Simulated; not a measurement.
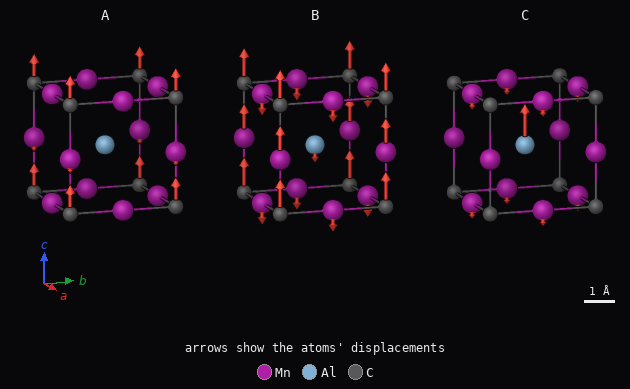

Three optical modes of solid Mn$_{3}$AlC (a generated structure) at the zone centre, in no order (one member of each degenerate set). The red arrows are the displacements of the atoms (eigenvector over the root of the mass), of arbitrary overall length and sign. The picture is a ball-and-stick view of the cell of the calculation, seen slightly off an axis. Only the shorter bonds are drawn.

Theory: DFT PBE, scalar-relativistic, plane waves, PAW. Set-up: plane-wave cutoff 420 eV; k-point mesh 10 × 10 × 10; occupations gaussian; smearing width 0.2 eV; collinear spin.

The frequencies depend somewhat on the k-mesh and the smearing.

Q: Order them from the lowest to the highest frequency (imaginary ones first).

A: B (210 cm⁻¹), C (283 cm⁻¹), A (725 cm⁻¹). B, T₁u: All motion is along c; it mainly bends the Al–Mn, C–Mn bonds; the kinetic energy is shared as Mn 81 %, C 15 %, Al 4 %. C, T₁u: The C atoms hardly move; all motion is along c; the kinetic energy is shared as Al 82 %, Mn 18 %. A, T₁u: The Al atoms hardly move; all motion is along c; it stretches short C–Mn bonds (1.90 Å); the kinetic energy is shared as C 79 %, Mn 21 %. The crystal is metallic in this run.

Time and hardware: the PBE phonon run behind this took 16 min on one thread of Intel Xeon at 2.5 GHz (Skylake/Cascade Lake), with a peak memory of 1.9 GiB. Command: `dft run input.yaml --threads 1 --pin off --max-ram 2560MiB --backend cpu --events-out ev --progress --plain --runs-dir out`. The host was shared with other jobs. The program was a development build.
